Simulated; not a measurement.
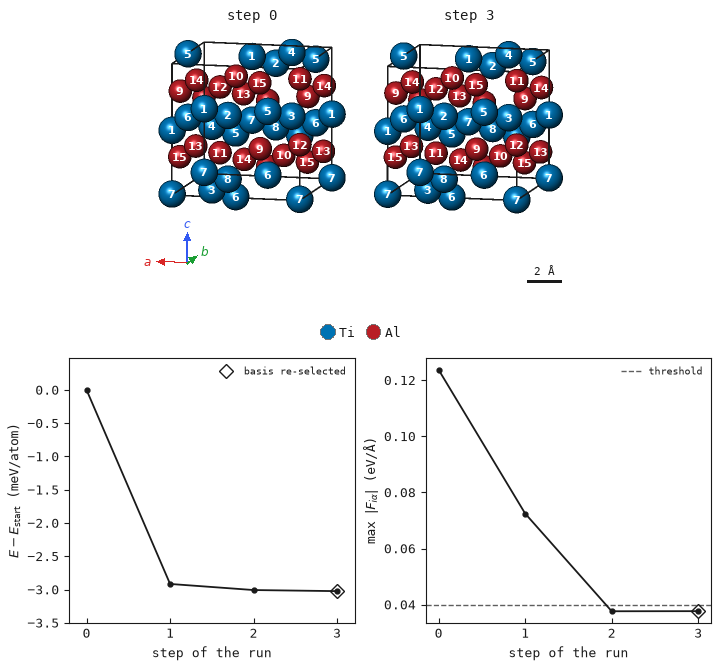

First and last geometry of a relaxation of solid Ti$_{8}$Al$_{7}$ (a generated structure, set up in P1) (coarse preliminary run), with the history of the run. A spheres-only model of the larger cell on standard axes (2 times the calculation's cell), seen from a free direction.

Case: 1 of 8 Al atoms taken out at random, relaxed further on a centred mesh.

Computed with DFT PBE, scalar-relativistic, plane waves, PAW. Settings: plane-wave cutoff 420 eV; k-point mesh 4 × 4 × 4; occupations gaussian; smearing width 0.1 eV; no spin polarisation; cell and atoms relaxed; force threshold 0.04 eV/Å; at most 25 steps.

### Read the history and describe the run.

It converged. The largest moves relative to the cell, 0.021 Å, are those of Ti4 and Ti6. Ti6 goes along −c. Largest moves by element: Ti 0.021 Å, Al 0.002 Å. The drawn cell changes at constant volume: a = b 7.951 → 8.040 Å (+1.1 %), c 8.059 → 7.885 Å (−2.2 %), γ 90.1° → 90.0°. Among the contacts that change: Ti1–Ti8 2.820 → 2.858 Å, Al11–Al13 2.808 → 2.843 Å, Ti1–Al10 2.871 → 2.838 Å, Ti1–Al14 2.861 → 2.829 Å. Within 0.06 Å the space group is I4/mmm at the start and I4/mmm at the end; at a tighter tolerance it can be lower. After 2 accepted moves (3 points after the start) the energy has fallen by 3.0 meV per atom. Largest force component: 0.12 eV/Å at the start, 0.038 eV/Å at the end. Pressure: −0.20 GPa at the start and −0.19 GPa at the end. At 1 point the geometry stayed and the basis and grid were re-selected for the new cell (energy shift of less than 0.05 meV per atom at most each time). Cost: 77 s on 4 threads of Arm Neoverse V2, on a shared host, peak memory 1.1 GiB.
